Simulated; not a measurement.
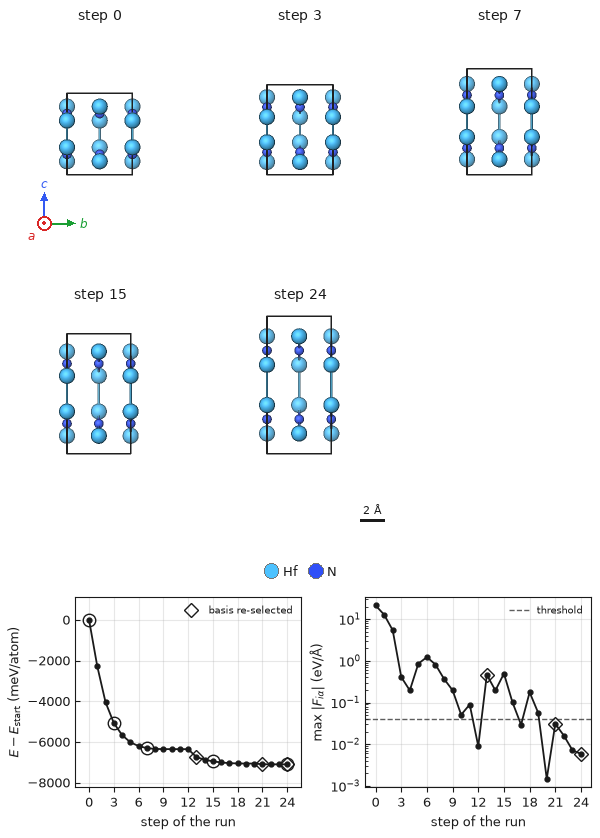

Frames of a relaxation of solid HfN (built on the random type) (coarse preliminary run), marked on the history of the run. Style: ball-and-stick. Shown: the conventional cell (4 times the calculation's cell), along the a axis. Lengths and directions refer to the drawn axes.

Case: random cell with space group Fmmm (No. 69).

Theory: DFT PBE, scalar-relativistic, plane waves, PAW. (plane-wave cutoff 420 eV; k-point mesh 6 × 6 × 6; occupations gaussian; smearing width 0.1 eV; no spin polarisation; cell and atoms relaxed; force threshold 0.04 eV/Å; at most 70 steps)

### What happens along the run?

The largest moves relative to the cell, 0.20 Å, are those of Hf atoms. N stays in place. Cell: a 5.383 → 6.059 Å (+12.6 %), b 5.488 → 5.396 Å (−1.7 %), c 6.826 → 11.528 Å (+68.9 %). Volume +86.9 %. Some distances before and after: Hf–Hf 2.239 → 3.377 Å, Hf–Hf 2.936 → 3.856 Å, Hf–Hf 2.985 → 3.602 Å, Hf–N 1.468 → 1.928 Å. Among the angles between lasting bonds that change: N–Hf–N 132.9° → 103.5°, Hf–Hf–N 113.6° → 128.2°. The space group stays Fmmm (No. 69). Over 21 accepted moves (24 points after the start) the energy falls by 7101 meV per atom. The largest force component goes from 21 to 0.0058 eV/Å. Pressure: 232.21 GPa at the start and −0.01 GPa at the end. The SCF was repeated 3 times at an unchanged geometry on a basis and grid sized afresh for the cell, which shifted the energy by 389 meV per atom at most. Energy changes below include the shifts from bases selected anew. From step 0 to 3: Hf atoms move most (0.18 Å), volume +26.8 %, energy −5069 meV per atom. From step 3 to 7: Hf atoms move most (0.03 Å), volume +25.4 %, energy −1234 meV per atom. From step 7 to 15: Hf atoms move most (0.04 Å), volume +8.6 %, energy −650 meV per atom. From step 15 to 24: Hf atoms move most (0.03 Å), volume +8.2 %, energy −148 meV per atom.

Time and hardware: the PBE cell relaxation behind this (4 atoms in its input) took 4.9 min on one thread of AMD EPYC 7R43 (Zen 3), with a peak memory of 0.5 GiB. Launch command: `dft run input.yaml --threads 1 --pin off --max-ram 2560MiB --backend cpu --events-out ev --progress --plain --runs-dir out`. The host was shared, and the program was a development build.
